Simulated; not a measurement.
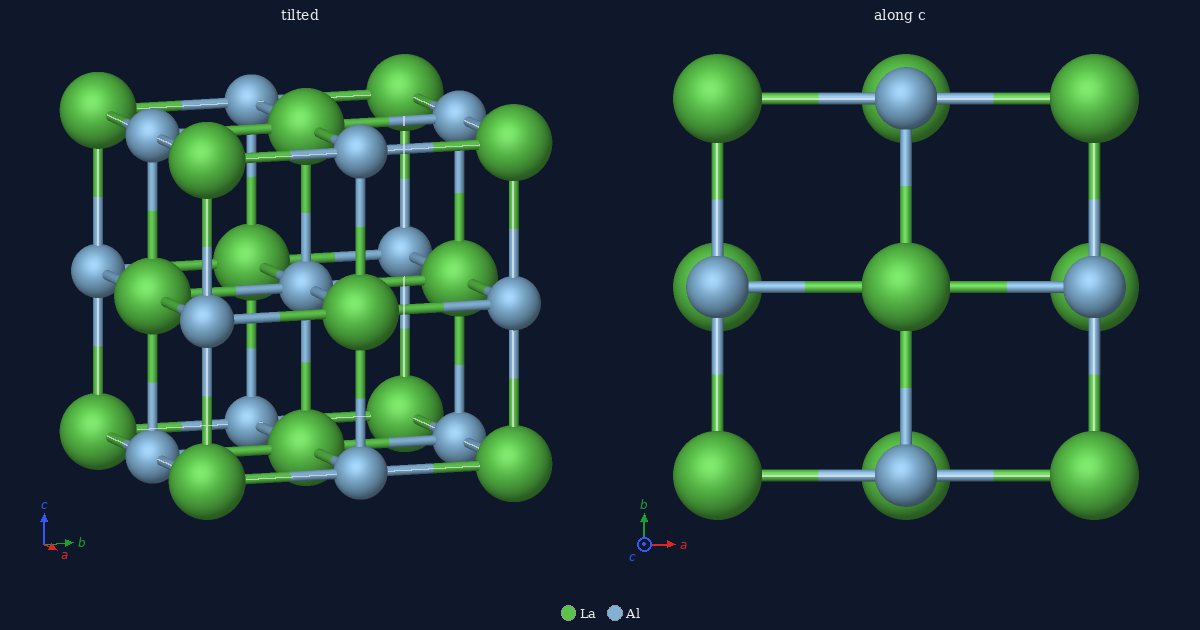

The figure gives a ball-and-stick picture of the atoms, viewed slightly off an axis and along the c axis. Lines trace the edges of the conventional unit cell. Cell: a = 6.41 Å, b = 6.41 Å, c = 6.41 Å, α = 90.00°, β = 90.00°, γ = 90.00°.

The structure comes from a structure type filled with these elements by a generator (whether the compound takes this form wasn't checked). Earlier steps of the study may have refined or changed the cell and positions. A calculation with the program used it as input.

> What can be read from this drawing?

The solid is LaAl. The symmetry is that of Fm-3m (No. 225), on a face-centred cubic lattice. Its structure type: rock salt (NaCl type). Cell content: 4 La, 4 Al, that is 4 formula units. La is surrounded by six Al in an octahedral arrangement at about 3.2 Å. About every Al there are six La in an octahedral arrangement at about 3.2 Å. The bonds build a three-dimensional framework.

Theory: DFT PBE, scalar-relativistic, plane waves, PAW. Numerical settings: a kinetic-energy cutoff of 420 eV, k-points about 0.11 Å⁻¹ apart, Gaussian smearing of 0.1 eV, no spin polarisation.

> Does it come out as a metal, or with a gap?

A metal: bands cross the Fermi level.

> How are the electrons shared out in a Bader analysis?

La +1.05 e; Al -1.05 e.

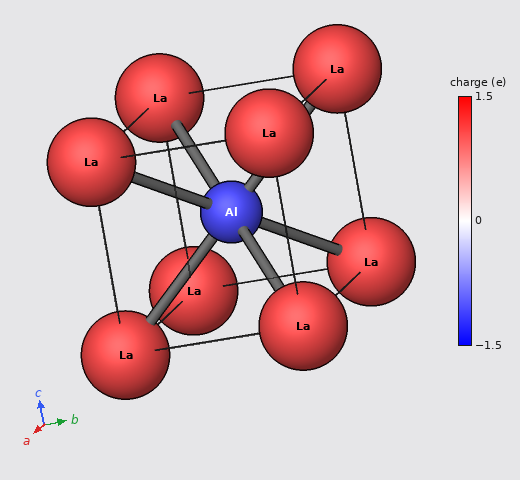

The atoms coloured by those charges. The run's cell of 2 atoms is drawn, so axes and origin can differ from the first picture.

> Is the structure relaxed at this level of theory?

Yes. All forces vanish to within 0.01 eV/Å. The pressure is 0.0 GPa, close to zero.

Run time: the PBE single point behind this (2 atoms in its input) took 20 s (wall time) on one thread of Arm Neoverse V2, with a peak memory of 0.42 GiB. The command was `dft run input.yaml --threads 1 --pin off --max-ram 2560MiB --backend cpu --events-out ev --progress --plain --runs-dir out`. The host was shared with other jobs. The program was a development build.
